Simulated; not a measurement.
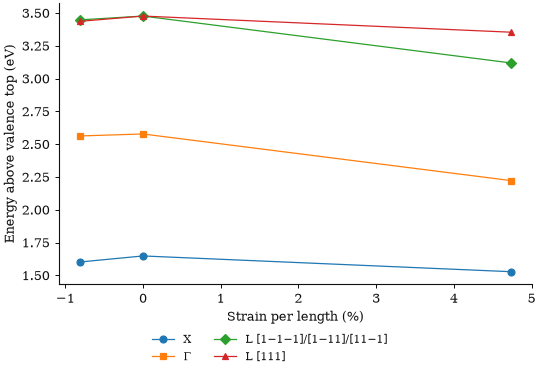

Lowest conduction level at each named k point, counted from the valence-band top at X.

System: zincblende LuAs, space group F-43m (No. 216), 2 atoms in the primitive cell, relaxed with r2SCAN; unstrained, cubic a = 6.311 Å. The cell is strained biaxially in the (111) plane; the length along [111] and the atoms are relaxed again with r2SCAN. Points keep the names of the unstrained cell; those that the strain makes unlike carry their directions on the cubic axes x, y, z. PBE, built-in PAW set, no spin polarisation, no spin-orbit coupling, 8×8×8 k mesh, 420 eV cutoff, Fermi-Dirac smearing of 0.02 eV.

Question: How does the strain split the L points of the conduction band?

Answer: Unstrained, the L points are equivalent. At +4.73 % the lowest conduction level is 3.12 eV at L [1−1−1]/[1−11]/[11−1] and 3.35 eV at L [111] above the valence top, a splitting of 0.23 eV, which isn't proportional to the strain.

Question: Which of these conduction levels is lowest, and does that change?

Answer: The lowest is the one at X, over the whole range, so among these points the gap stays direct.

The values:
```csv
strain,X (eV),Γ (eV),L [1−1−1]/[1−11]/[11−1] (eV),L [111] (eV)
−0.81 %,1.60,2.56,3.45,3.44
0 %,1.65,2.58,3.48,3.48
+4.73 %,1.53,2.22,3.12,3.35
```

Spin-orbit coupling is left out, which matters for Lu and As. LDA, GGA and most meta-GGA functionals understate gaps. Semilocal functionals put the filled 4f levels of Lu too high. The cell was built by a generator and needn't be a form met in nature.

Timing: 3 timed runs behind this (PBE single point; inputs of 2 atoms) took 2.1 to 13 s of wall time each, on 4 threads of Arm Neoverse V2 (where recorded). Launch command of the longest: `dft run input.yaml --threads 4 --pin off --max-ram 3686MiB --backend cpu --events-out ev --progress --plain --runs-dir out`. Some hosts were shared, so the times are rough. The program was a development build.
